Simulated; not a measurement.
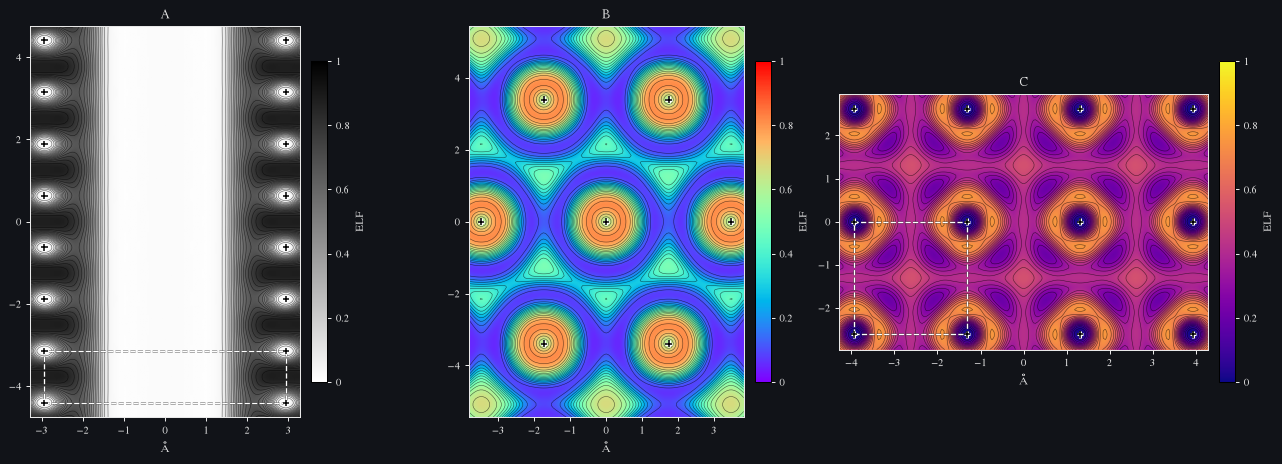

The ELF of 3 systems, each on a plane through atoms (crosses mark nuclei in the plane).

Computed with an electronic-structure code, DFT, r2SCAN, plane waves (500 eV) with PAW, scalar-relativistic.

System 1: C, the (100) plane of the conventional cell. Space group P6/mmm; set up as C, omega (AlB2-type); a generated structure, not necessarily the stable one; changed on purpose from its base cell (volume × 0.96); computed pressure about 8 GPa in this cell.

```yaml
crystal:
  lattice:
    - [5.86723, 0.00000, 0.00000]
    - [-2.93361, 5.08117, 0.00000]
    - [0.00000, 0.00000, 1.25899]
  atoms:
    - { symbol: C, position: [0.00000, 0.00000, 0.00000] }
    - { symbol: C, position: [0.33333, 0.66667, 0.50000] }
    - { symbol: C, position: [0.66667, 0.33333, 0.50000] }
```

System 2: W, the (100) plane of the conventional cell. Space group Pm-3m; set up as W, simple cubic; a generated structure, not necessarily the stable one; a base cell at its own volume.

```cif
data_structure
_symmetry_space_group_name_H-M 'P 1'
_symmetry_Int_Tables_number 1
_cell_length_a 2.6220
_cell_length_b 2.6220
_cell_length_c 2.6220
_cell_angle_alpha 90.000
_cell_angle_beta 90.000
_cell_angle_gamma 90.000
_cell_volume 18.03
loop_
_atom_site_label
_atom_site_type_symbol
_atom_site_fract_x
_atom_site_fract_y
_atom_site_fract_z
_atom_site_occupancy
W1 W 0.00000 0.00000 0.00000 1
```

System 3: Yb, the (110) plane of the conventional cell. Space group P6/mmm; set up as Yb, omega (AlB2-type); a generated structure, not necessarily the stable one; a base cell at its own volume; computed without spin polarisation; no Hubbard U on the f states and no spin–orbit coupling.

> Which map belongs to which system?

Panel A is system 1, C: the plane holds C. C–C (1.26 Å): the ELF peaks at about 0.90 between the atoms. Panel B is system 3, Yb: the plane holds Yb. Yb–Yb (3.47 Å): the ELF is about 0.10 at the midpoint (no shared electron pair shows on this line). Panel C is system 2, W: the plane holds W. W–W (2.62 Å): the ELF is about 0.40 at the midpoint.

Timing: 3 timed runs behind this (r2SCAN equation of state) took 3.8 to 59 s of wall time each, on one thread of Intel Xeon Platinum 8259CL (Skylake/Cascade Lake). Launch command: `dft run input.yaml --threads 1 --pin off --max-ram 3584MiB --backend cpu --events-out ev --progress --plain --runs-dir out`. The hosts were shared, and the program was a development build.
